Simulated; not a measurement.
## Run report: PtSe, single-point calculation (part 2 of 2)

Continued. System: PtSe (F-43m, 2 atoms in the cell). Method: DFT PBE+U+J, scalar-relativistic, plane waves, PAW, U = 7 eV, J = 0.9 eV on Pt atom 1 d, spin-polarised; cutoff 420 eV, 5×5×5 k-mesh, Gaussian smearing of 0.05 eV, collinear spins. The structure was built on a prototype by a generator; it need not be a known phase. It belongs to a series of runs on one base structure; here: from atoms, default search.

Geometry of the input (Å; fractional positions):
```
0.0000  3.0374  3.0374
3.0374  0.0000  3.0374
3.0374  3.0374  0.0000
Pt 0.0000  0.0000  0.0000
Se 0.2500  0.2500  0.2500
```

**Log, continued**
```
SCF iter  49: F=—  HF=-17989.103397 eV  |F-HF|=—  |Δ(HF+E_count)|=   1.51e-4  Δρ=1.82e-4 (↑1.35e-4 ↓1.82e-4)  dr2=2.53e-6  dr2_m=1.18e-5  M=0.630 μB ∫|m|=0.641 μB  β_m=0.01  ethr=6.37e-10  ⟨swp⟩=3.8  Hψ=1147  notcnv=0  defer=22
SCF iter  50: F=—  HF=-17989.103498 eV  |F-HF|=—  |Δ(HF+E_count)|=   1.01e-4  Δρ=1.45e-4 (↑8.09e-5 ↓1.45e-4)  dr2=2.19e-6  dr2_m=5.52e-6  M=0.583 μB ∫|m|=0.593 μB  β_m=0.04  ethr=6.37e-10  ⟨swp⟩=3.5  Hψ=1173  notcnv=0  defer=22
SCF iter  51: F=—  HF=-17989.102984 eV  |F-HF|=—  |Δ(HF+E_count)|=   5.14e-4  Δρ=5.95e-4 (↑5.65e-4 ↓5.95e-4)  dr2=2.23e-5  dr2_m=1.70e-4  M=0.667 μB ∫|m|=0.678 μB  β_m=0.02  ethr=6.37e-10  ⟨swp⟩=4.0  Hψ=1225  notcnv=0  defer=22  recentre
SCF iter  52: F=—  HF=-17989.103385 eV  |F-HF|=—  |Δ(HF+E_count)|=   4.01e-4  Δρ=1.76e-4 (↑1.69e-4 ↓1.76e-4)  dr2=1.83e-6  dr2_m=1.50e-5  M=0.636 μB ∫|m|=0.647 μB  β_m=0.03  ethr=6.37e-10  ⟨swp⟩=3.2  Hψ=1126  notcnv=0  defer=22
SCF iter  53: F=—  HF=-17989.103080 eV  |F-HF|=—  |Δ(HF+E_count)|=   3.05e-4  Δρ=5.21e-4 (↑5.06e-4 ↓5.21e-4)  dr2=1.68e-5  dr2_m=1.34e-4  M=0.664 μB ∫|m|=0.676 μB  β_m=0.18  ethr=6.37e-10  ⟨swp⟩=3.5  Hψ=1156  notcnv=0  defer=22  recentre
SCF iter  54: F=—  HF=-17989.103441 eV  |F-HF|=—  |Δ(HF+E_count)|=   3.61e-4  Δρ=1.18e-4 (↑1.16e-4 ↓1.18e-4)  dr2=8.38e-7  dr2_m=6.89e-6  M=0.619 μB ∫|m|=0.630 μB  β_m=0.30  ethr=6.37e-10  ⟨swp⟩=3.8  Hψ=1147  notcnv=0  defer=22
SCF iter  55: F=—  HF=-17989.103497 eV  |F-HF|=—  |Δ(HF+E_count)|=   5.54e-5  Δρ=9.79e-5 (↑9.62e-5 ↓9.79e-5)  dr2=5.93e-7  dr2_m=4.77e-6  M=0.591 μB ∫|m|=0.601 μB  β_m=0.32  ethr=6.37e-10  ⟨swp⟩=3.0  Hψ=907  notcnv=0  defer=22
SCF iter  56: F=—  HF=-17989.103515 eV  |F-HF|=—  |Δ(HF+E_count)|=   1.85e-5  Δρ=1.02e-4 (↑9.99e-5 ↓1.02e-4)  dr2=6.22e-7  dr2_m=5.14e-6  M=0.581 μB ∫|m|=0.591 μB  β_m=0.66  ethr=6.37e-10  ⟨swp⟩=3.0  Hψ=845  notcnv=0  defer=22
SCF iter  57: F=—  HF=-17989.103553 eV  |F-HF|=—  |Δ(HF+E_count)|=   3.81e-5  Δρ=1.16e-4 (↑1.14e-4 ↓1.16e-4)  dr2=8.18e-7  dr2_m=6.70e-6  M=0.561 μB ∫|m|=0.571 μB  β_m=0.68  ethr=6.37e-10  ⟨swp⟩=3.0  Hψ=901  notcnv=0  defer=22
SCF iter  58: F=—  HF=-17989.103592 eV  |F-HF|=—  |Δ(HF+E_count)|=   3.89e-5  Δρ=1.32e-4 (↑1.29e-4 ↓1.32e-4)  dr2=1.03e-6  dr2_m=8.65e-6  M=0.544 μB ∫|m|=0.553 μB  β_m=0.28  ethr=6.37e-10  ⟨swp⟩=3.0  Hψ=897  notcnv=0  defer=22
SCF iter  59: F=—  HF=-17989.103619 eV  |F-HF|=—  |Δ(HF+E_count)|=   2.64e-5  Δρ=1.44e-4 (↑1.40e-4 ↓1.44e-4)  dr2=1.22e-6  dr2_m=1.02e-5  M=0.533 μB ∫|m|=0.542 μB  β_m=0.10  ethr=6.37e-10  ⟨swp⟩=2.9  Hψ=817  notcnv=0  defer=22
SCF iter  60: F=—  HF=-17989.103592 eV  |F-HF|=—  |Δ(HF+E_count)|=   2.66e-5  Δρ=1.33e-4 (↑1.28e-4 ↓1.33e-4)  dr2=1.07e-6  dr2_m=8.63e-6  M=0.544 μB ∫|m|=0.553 μB  β_m=0.04  ethr=6.37e-10  ⟨swp⟩=2.8  Hψ=812  notcnv=0  defer=22
SCF iter  61: F=—  HF=-17989.103557 eV  |F-HF|=—  |Δ(HF+E_count)|=   3.47e-5  Δρ=1.18e-4 (↑1.13e-4 ↓1.18e-4)  dr2=7.22e-7  dr2_m=6.75e-6  M=0.559 μB ∫|m|=0.569 μB  β_m=0.16  ethr=6.37e-10  ⟨swp⟩=3.0  Hψ=888  notcnv=0  defer=22
SCF iter  62: F=—  HF=-17989.103488 eV  |F-HF|=—  |Δ(HF+E_count)|=   6.97e-5  Δρ=9.86e-5 (↑9.15e-5 ↓9.86e-5)  dr2=5.67e-7  dr2_m=4.55e-6  M=0.596 μB ∫|m|=0.606 μB  β_m=0.26  ethr=6.37e-10  ⟨swp⟩=3.1  Hψ=942  notcnv=0  defer=22
SCF iter  63: F=—  HF=-17989.103380 eV  |F-HF|=—  |Δ(HF+E_count)|=   1.08e-4  Δρ=1.82e-4 (↑1.78e-4 ↓1.82e-4)  dr2=1.76e-6  dr2_m=1.64e-5  M=0.638 μB ∫|m|=0.648 μB  β_m=0.18  ethr=6.37e-10  ⟨swp⟩=3.4  Hψ=1144  notcnv=0  defer=22  recentre
SCF iter  64: F=—  HF=-17989.103394 eV  |F-HF|=—  |Δ(HF+E_count)|=   1.43e-5  Δρ=1.67e-4 (↑1.57e-4 ↓1.67e-4)  dr2=1.61e-6  dr2_m=1.33e-5  M=0.634 μB ∫|m|=0.645 μB  β_m=0.04  ethr=6.37e-10  ⟨swp⟩=2.0  Hψ=722  notcnv=0  defer=22
SCF iter  65: F=—  HF=-17989.103497 eV  |F-HF|=—  |Δ(HF+E_count)|=   1.02e-4  Δρ=1.03e-4 (↑9.08e-5 ↓1.03e-4)  dr2=7.54e-7  dr2_m=4.68e-6  M=0.591 μB ∫|m|=0.601 μB  β_m=0.06  ethr=6.37e-10  ⟨swp⟩=3.5  Hψ=1154  notcnv=0  defer=22
SCF iter  66: F=—  HF=-17989.103640 eV  |F-HF|=—  |Δ(HF+E_count)|=   1.44e-4  Δρ=1.52e-4 (↑1.42e-4 ↓1.52e-4)  dr2=1.37e-6  dr2_m=1.09e-5  M=0.524 μB ∫|m|=0.533 μB  β_m=0.10  ethr=6.37e-10  ⟨swp⟩=3.3  Hψ=1104  notcnv=0  defer=22  recentre
SCF iter  67: F=—  HF=-17989.103554 eV  |F-HF|=—  |Δ(HF+E_count)|=   8.65e-5  Δρ=1.15e-4 (↑1.10e-4 ↓1.15e-4)  dr2=7.52e-7  dr2_m=6.45e-6  M=0.561 μB ∫|m|=0.570 μB  β_m=0.17  ethr=6.37e-10  ⟨swp⟩=3.1  Hψ=926  notcnv=0  defer=22
SCF iter  68: F=—  HF=-17989.103438 eV  |F-HF|=—  |Δ(HF+E_count)|=   1.16e-4  Δρ=1.20e-4 (↑1.15e-4 ↓1.20e-4)  dr2=8.30e-7  dr2_m=6.98e-6  M=0.620 μB ∫|m|=0.631 μB  β_m=0.49  ethr=6.37e-10  ⟨swp⟩=3.2  Hψ=1101  notcnv=0  defer=22
SCF iter  69: F=—  HF=-17989.103439 eV  |F-HF|=—  |Δ(HF+E_count)|=   1.17e-6  Δρ=1.19e-4 (↑1.14e-4 ↓1.19e-4)  dr2=8.08e-7  dr2_m=6.89e-6  M=0.620 μB ∫|m|=0.630 μB  β_m=0.74  ethr=6.37e-10  ⟨swp⟩=1.0  Hψ=426  notcnv=0  defer=22
SCF iter  70: F=—  HF=-17989.103372 eV  |F-HF|=—  |Δ(HF+E_count)|=   6.76e-5  Δρ=1.92e-4 (↑1.87e-4 ↓1.92e-4)  dr2=2.10e-6  dr2_m=1.82e-5  M=0.639 μB ∫|m|=0.650 μB  β_m=0.49  ethr=6.37e-10  ⟨swp⟩=3.0  Hψ=907  notcnv=0  defer=22  recentre
SCF iter  71: F=—  HF=-17989.103438 eV  |F-HF|=—  |Δ(HF+E_count)|=   6.66e-5  Δρ=1.20e-4 (↑1.15e-4 ↓1.20e-4)  dr2=8.10e-7  dr2_m=6.99e-6  M=0.620 μB ∫|m|=0.631 μB  ethr=6.37e-10  ⟨swp⟩=3.9  Hψ=1824  notcnv=0
Mixer restart at iter 71: flushing history
iteration 71: the SCF's residuals had fallen too slowly under its mixing. It goes on by minimising its free energy, and can end on another state than longer mixing would; under `scf.algorithm: density_mixing` no SCF does so, but by `scf.convergence.dm_fallback`
SCF iter  72: F=—  HF=-17989.108511 eV  |F-HF|=—  |Δ(HF+E_count)|=   5.07e-3  Δρ=5.01e-4 (↑5.01e-4 ↓3.91e-4)  dr2=3.63e-4  dr2_m=4.37e-5  M=0.184 μB ∫|m|=0.187 μB  ethr=6.37e-10  ⟨swp⟩=3.7  Hψ=3259  notcnv=0
SCF iter  73: F=—  HF=-17989.108522 eV  |F-HF|=—  |Δ(HF+E_count)|=   1.11e-5  Δρ=1.55e-4 (↑8.76e-5 ↓1.55e-4)  dr2=1.55e-5  dr2_m=3.60e-6  M=0.180 μB ∫|m|=0.183 μB  ethr=6.37e-10  ⟨swp⟩=2.6  Hψ=2053  notcnv=0
SCF iter  74: F=—  HF=-17989.108525 eV  |F-HF|=—  |Δ(HF+E_count)|=   2.46e-6  Δρ=4.94e-6 (↑4.94e-6 ↓4.72e-6)  dr2=3.11e-8  dr2_m=4.54e-9  M=0.177 μB ∫|m|=0.180 μB  ethr=2.94e-10  ⟨swp⟩=7.1  Hψ=2752  notcnv=0
SCF iter  75: F=—  HF=-17989.108525 eV  |F-HF|=—  |Δ(HF+E_count)|=   1.78e-9  Δρ=7.13e-7 (↑7.04e-7 ↓7.13e-7)  dr2=1.05e-9  dr2_m=3.78e-11  M=0.177 μB ∫|m|=0.180 μB  ethr=9.14e-11  ⟨swp⟩=5.0  Hψ=2243  notcnv=0
SCF iter  76: F=-17989.108525 eV  HF=-17989.108525 eV  |F-HF|=5.09e-11  |Δ(HF+E_count)|=  3.42e-10  Δρ=1.82e-7 (↑1.63e-7 ↓1.82e-7)  dr2=5.82e-11  dr2_m=1.76e-12  M=0.177 μB ∫|m|=0.180 μB  ethr=3.08e-12  ⟨swp⟩=4.0  Hψ=2096  notcnv=0
SCF iter  77: F=-17989.108525 eV  HF=-17989.108525 eV  |F-HF|=5.09e-11  |Δ(HF+E_count)|=    0.00e0  Δρ=1.82e-7 (↑1.63e-7 ↓1.82e-7)  dr2=5.82e-11  dr2_m=1.76e-12  M=0.177 μB ∫|m|=0.180 μB  ethr=1.00e-12  ⟨swp⟩=4.0  Hψ=2122  notcnv=0
SCF 1 converged in 77 iterations: F = -17989.108525 eV  dr2 = 5.82e-11
  greatest PAW one-centre occupation: 1.000 electrons in one spin orbital (limit 2), on the Pt atom at site 0 (counted from 0), in its partial waves of l = 0
```

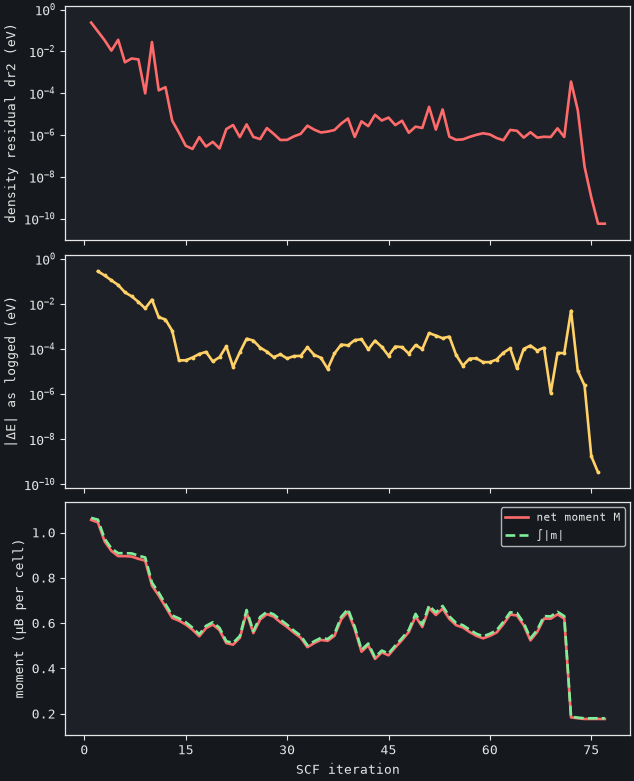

Fig. 1: Convergence of the self-consistent field: density residual dr2, size of the energy change and magnetic moment against the SCF iteration. The residual falls unevenly and jumps up by a factor of two or more 15 times on the way down. The net moment goes from 1.1 to 0.2 μB per cell.

```
SCF converged after 77 iterations
Magnetization: 0.1773 μB (17.0886 up, 16.9114 down)
Absolute magnetization: 0.1774 μB (∫|ρ↑−ρ↓|, with the PAW one-centre terms)
Spin contamination: 0.0003 ħ² per cell (⟨S²⟩ above its minimum at these occupations)
Per-site moments (μB) at R_I (Å): [(0.08691483721970926, 1.0850839163318036), (0.045372964033837115, 1.0850839163318036)]
Free energy (F): -17989.108525 eV
Harris-Foulkes:  -17989.108525 eV  (|F-HF|=5.09e-11)
Internal energy: -17989.104379 eV  (E = F + TS)
E sigma→0 (E₀):  -17989.106452 eV
Entropy (-TS):   -0.004146 eV (-2.073 meV/atom)
Fermi energy:    7.589000 eV
--- Per-component energies (eV) ---
  E_band       = -787.827963
  E_kinetic    = 753.244834
  E_local      = -5192.758719  (includes V_loc(G=0)·N_el)
  E_nonlocal   = -390.119587
  E_hartree    = 2268.282361
  E_xc         = -361.855457
  E_vxc        = -395.374560  (∫ρ·V_xc dr)
  E_hubbard    = 2.112311  (on-site DFT+U / exact-exchange correction)
  E_vhub       = -23.925696  (the Hubbard potential's part of the band-sum identity)
  E_paw        = -11368.913445  (= ΣΔE_a)
  E_vpaw       = -75.459119  (= ΣTr[D̂ρ^β])
  E_aug_tail   = -0.000377  (compensation charges beyond the density's cutoff)
  E_ewald      = -3699.096300
  E_smearing   = -0.004146  (= −TS)
  E_closure    = 0.000000  (closes the sum)
  Σ components = -17989.108525   (vs F -17989.108525, Δ=0.00e0)
--- DFT+U+J on-site energies (Liechtenstein; fll double counting; per corrected site; eV) ---
  site 0 (l=d): U=7.0000  J=0.9000  Tr N=9.2296  E_int=252.943771  E_dc=250.831461  E_U=2.112311
--- Forces (eV/Å), atoms counted from 1 ---
  atom   1  Pt    -0.00000000    -0.00000000     0.00000000
  atom   2  Se    -0.00000000     0.00000000     0.00000000
  max |Σ_I F_I| component: 1.69e-16 eV/Å
--- Stress (GPa, compression-positive) ---
      -10.187003      -0.000000       0.000000
       -0.000000     -10.187003      -0.000000
        0.000000      -0.000000     -10.187003
  P = ⅓ Tr σ = -10.1870 GPa (-101.870 kbar)
--- Band table (eV; the first three rows and the last of 20) ---
  k-point 0 ↑: bands = ["-88.2055", "-42.5265", "-42.5265", "-42.5265", "-40.7222", "-40.7222", "-40.7220", "-40.7220", "-40.7220", "-5.6401", "2.7232", "2.7232", "2.7232", "4.0420", "4.0420", "8.7188", "9.2565", "9.2565", "9.2565", "14.9562", "14.9562", "14.9562"]
  k-point 1 ↑: bands = ["-88.2055", "-42.5267", "-42.5266", "-42.5266", "-40.7227", "-40.7224", "-40.7224", "-40.7219", "-40.7219", "-5.5400", "2.7412", "2.8289", "2.8289", "4.0465", "4.0465", "7.3239", "8.8696", "8.8696", "10.1981", "14.3073", "15.4065", "15.4065"]
  k-point 2 ↑: bands = ["-88.2056", "-42.5269", "-42.5266", "-42.5266", "-40.7237", "-40.7226", "-40.7226", "-40.7218", "-40.7218", "-5.3791", "2.9323", "2.9323", "3.1637", "4.2061", "4.2061", "5.3365", "8.1904", "8.1904", "10.7514", "15.2852", "15.8228", "15.8228"]
  k-point 9 ↓: bands = ["-88.1593", "-42.4705", "-42.4701", "-42.4699", "-40.7148", "-40.7139", "-40.7138", "-40.7127", "-40.7125", "-5.2151", "2.8306", "3.2858", "3.7712", "4.3163", "4.4849", "5.6248", "6.3091", "7.3878", "12.8991", "14.2515", "15.2358", "17.4336"]
Occupation matrices written to [file]
--- Löwdin populations: 2 sites ---
  site symbol       q [e]    m [muB]
     0     Pt     17.8863     0.0921
     1     Se     15.9717     0.0822
  spilling = 0.004176 (of n_electrons = 34.000000)
--- Occupation matrices: 1 shell (run DFT+U table (all-electron-ortho-atomic); ε = 4.38e-4) ---
  Pt0 d_5D: site group Td (-43m)
  Pt0 d_5D up     Tr n = 4.6550  λ = 0.901 0.901 0.901 0.976 0.976  [3× xz 0.33 (T2 1.00) T2(1.00) | 2× z2 0.50 (E 1.00) E(1.00)]
  Pt0 d_5D dn     Tr n = 4.5747  λ = 0.877 0.877 0.877 0.972 0.972  [3× xz 0.33 (T2 1.00) T2(1.00) | 2× z2 0.50 (E 1.00) E(1.00)]
  Tr n, λ and their labels are of the run-group-symmetrised matrices; stabiliser: 24 of 48 elements of G0×{1,Θ} (closed), max defect 3.2e-15 at τ = 9.3e-5
```

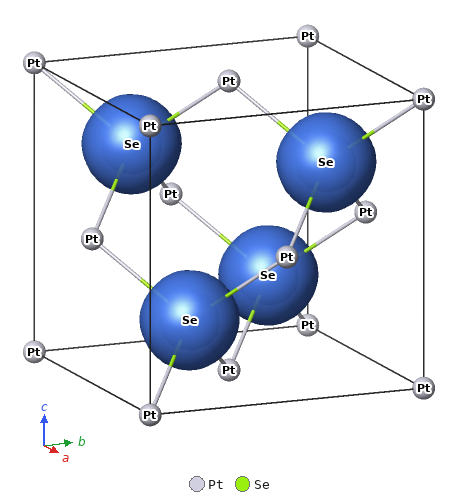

Fig. 2: Isosurface of the ELF at 0.7 (blue), seen slightly off an axis. Only the valence region is drawn (cores and ρ < 0.01 e/Å³ removed). Sticks mark near contacts. The outline is the cell set on symmetry axes. Profiles from the grid: Pt–Se (2.63 Å): the ELF peaks at about 0.80 in the valence shell of Se, 0.8 Å from its nucleus, and drops to about 0.25 between the two atoms. The plotted fields are those of the smooth pseudo-waves, so they aren't physical inside the PAW spheres.

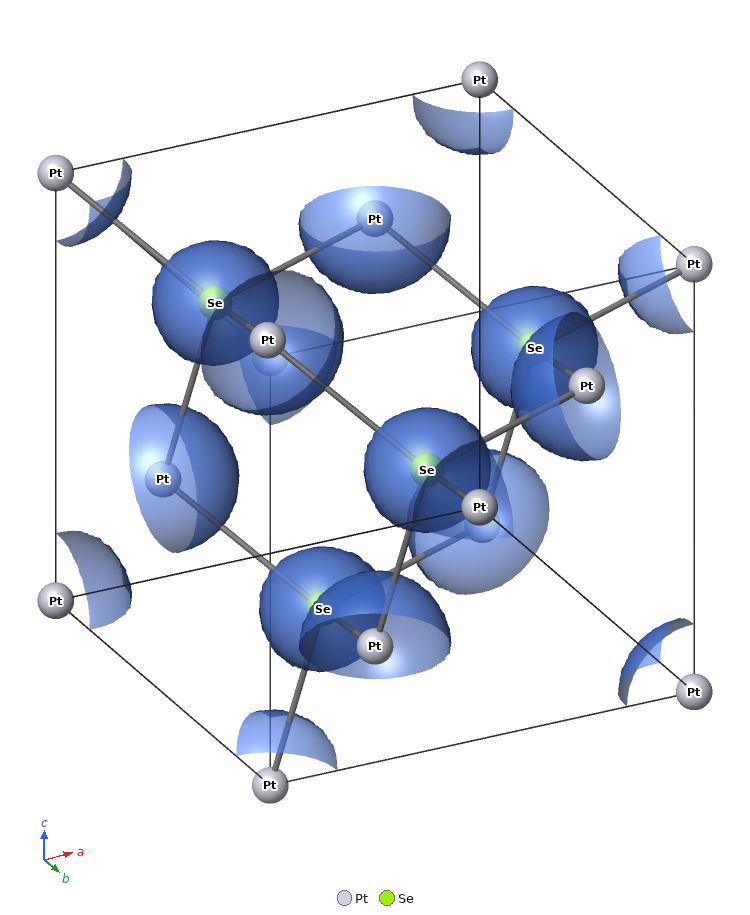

Fig. 3: Isosurface of the valence pseudo-density at 1 e/Å³ (blue), seen at an oblique angle. Sticks mark near contacts. The outline is the cell set on symmetry axes. At this value the density breaks into separate islands; it holds about 75 % of the electrons treated as valence (semicore included). It is pinched off along the Pt–Se (2.63 Å) contacts. On the grid the lowest density along these lines, outside the cores, is 0.44 e/Å³ (Pt–Se, 2.63 Å).

Timing: the run behind this (2 atoms in its input) took 9.5 s of wall time on 2 threads of Intel Xeon Platinum 8488C (Sapphire Rapids), with a peak memory of 0.41 GiB. The command was `dft run input.yaml --threads 2 --pin off --max-ram 3072MiB --backend cpu --events-out ev --progress --plain --runs-dir out`. The host was shared, and the program was a development build.
